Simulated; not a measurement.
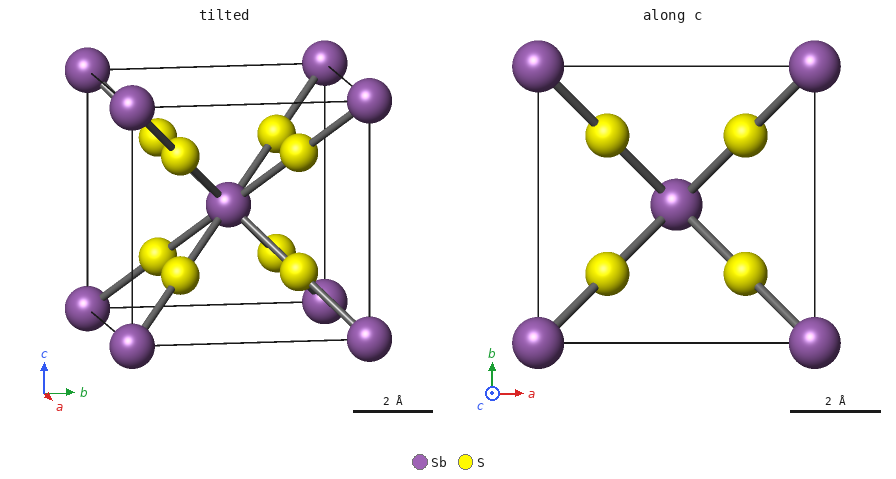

Crystal structure, ball-and-stick style, seen slightly off an axis and along the c axis. The box is the conventional unit cell; atoms on or close to its faces, edges and corners are drawn wherever they repeat. Cell: a = 6.18 Å, b = 6.18 Å, c = 6.18 Å, α = 90.00°, β = 90.00°, γ = 90.00°.

Provenance: a random cell made by a generator, so it need not be a real form of the compound. Earlier steps of the study may have refined or changed the cell and positions. An electronic-structure calculation with the program was run on it.

Question: Caption:

Answer: The stoichiometry is SbS₄. The atoms follow space group Im-3m (No. 229); the Bravais lattice is body-centred cubic. Atoms per cell: 10 (2 Sb, 8 S). The coordination shell of Sb holds eight S in a cubic arrangement at about 2.7 Å. The S atoms are each bonded to two Sb in a linear arrangement at about 2.7 Å. The bonds build a three-dimensional framework.

The calculation used DFT PBE, scalar-relativistic, plane waves, PAW, with wavefunction cutoff 420 eV, k-points about 0.18 Å⁻¹ apart, Gaussian smearing of 0.1 eV, no spin polarisation.

Question: Classify it as metallic or gapped, with the value.

Answer: No gap: in this calculation bands cross the Fermi level.

Question: How are the electrons shared out in a Bader analysis?

Answer: Sb +1.34 e; S -0.34 e.

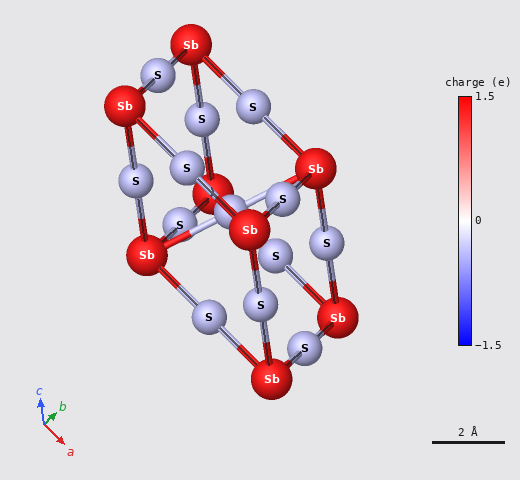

The atoms coloured by those charges. The run's cell of 5 atoms is drawn, so axes and origin can differ from the first picture.

Question: Can this geometry be taken as optimised?

Answer: Yes. All forces vanish to within 0.01 eV/Å. The pressure is 0.0 GPa, close to zero.

The PBE single point behind this (5 atoms in its input) took 62 s of wall time on one thread of Arm Neoverse N1, with a peak memory of 0.44 GiB. The command was `dft run input.yaml --threads 1 --pin off --max-ram 2048MiB --backend cpu --events-out ev --progress --plain --runs-dir out`. The host was shared with other jobs. The program was a development build.
